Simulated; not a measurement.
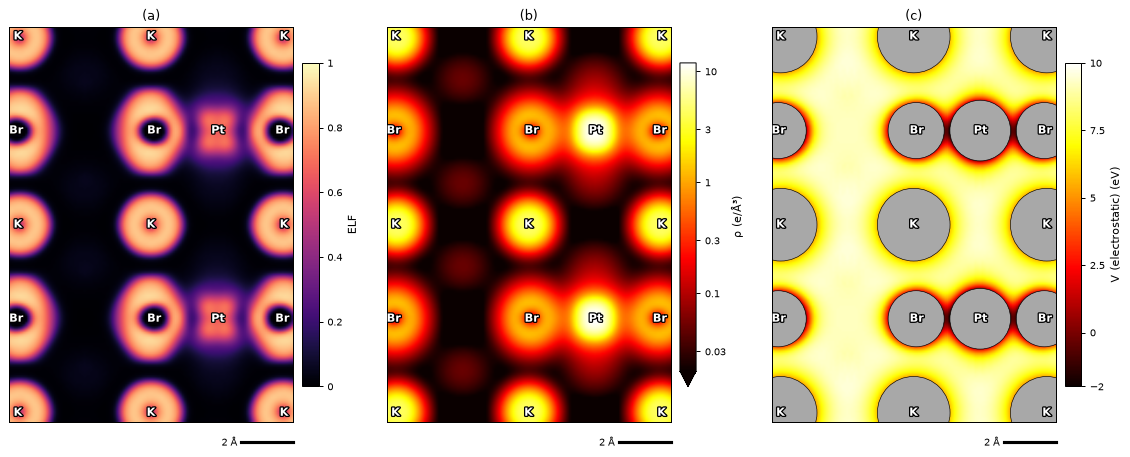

K2PtBr6. (a) ELF; (b) valence charge density (pseudo); (c) electrostatic potential (local pseudopotential plus Hartree) felt by an electron on the (110) plane of the conventional cell. Grey discs cover the atomic cores in the potential map.

Space group Fm-3m; started from the vacancy-ordered double perovskite prototype, which need not be the ambient phase.

The calculation used DFT, PBEsol, plane waves, PAW.

Interpret the plot.

The section cuts through K, Pt and Br sites. Pt–Br (2.47 Å): the density is about 0.6 e/Å³ at the midpoint; the ELF is about 0.45 at the midpoint. K–Br (3.62 Å): the density is about 0.05 e/Å³ at the midpoint, with its minimum of 0.04 e/Å³ about 1.6 Å from K; the ELF is about 0.10 at the midpoint; a closed-shell, largely ionic contact. Between the atoms the lowest density in this plane is 0.006 e/Å³. The features right at K and Pt lie inside the PAW spheres, where the map follows smoothed inner orbitals and isn't to be read closely. Outside the cores the potential energy rises away from the atoms and is highest about 2.0 Å from the nearest atoms; its zero is arbitrary.

Metal or insulator at this level of theory?

It is gapped, with a Kohn–Sham gap of 0.98 eV at the computed k-points, an upper bound to the gap of this method.

The PBEsol relaxation behind this (9 atoms in its input) took 56 s (wall time) on 4 threads of Intel Xeon at 2.5 GHz (Skylake/Cascade Lake), with a peak memory of 0.76 GiB. Launch command: `dft run input.yaml --threads 4 --pin off --max-ram 7372MiB --backend cpu --events-out ev --progress --plain --runs-dir out`. The host was shared, so the time is rough. The program was a development build.
